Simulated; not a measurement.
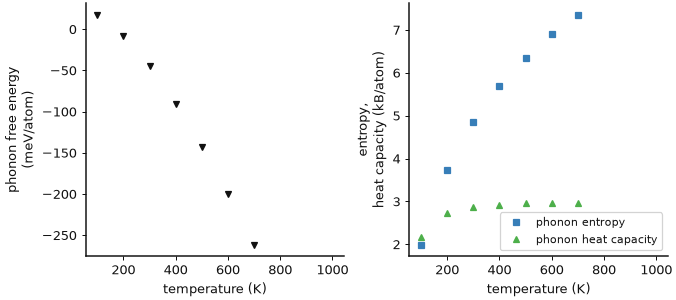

The plot gives the computed phonon free energy, phonon entropy and phonon heat capacity against temperature for GdMg, space group Pm-3m (No. 221) (cell built by us, not taken from a database).

Starting cell:
```
CELL_PARAMETERS angstrom
3.78165 0.00000 0.00000
0.00000 3.78165 0.00000
0.00000 0.00000 3.78165
ATOMIC_POSITIONS crystal
Gd 0.00000 0.00000 0.00000
Mg 0.50000 0.50000 0.50000
```

Computed with an electronic-structure code: plane-wave density functional theory, PAW datasets, Gaussian smearing 0.15 eV: harmonic lattice thermodynamics at fixed volume from displacements in the supercell given; kB is Boltzmann's constant. Level: PBEsol, collinear spin. The state reached is ferromagnetic.

- PAW set: soft_2
- wave cutoff: 420 eV
- k mesh of unit cell: 10×10×10
- supercell: (2, 2, 2)

The points at temperature 800 K, 900 K and 1000 K are left out of the plot. What values does the calculation give there?

| temperature (K) | phonon free energy (meV/atom) | phonon entropy (kB/atom) | phonon heat capacity (kB/atom) |
| --- | --- | --- | --- |
| 800 | −326 | 7.751 | 2.982 |
| 900 | −395 | 8.103 | 2.985 |
| 1000 | −466 | 8.417 | 2.988 |

Keep in mind: a metal or a gap under 0.1 eV, low and unstable modes depend on mesh and smearing.

Run time: the PBEsol phonon run behind this took 3.1 min (wall time) on 4 threads of Arm Neoverse V2, with a peak memory of 3.3 GiB. Launch command: `dft run input.yaml --threads 4 --pin off --max-ram 8192MiB --backend cpu --events-out ev --progress --plain --runs-dir out`. The host was shared, so the time is rough. The program was a development build.
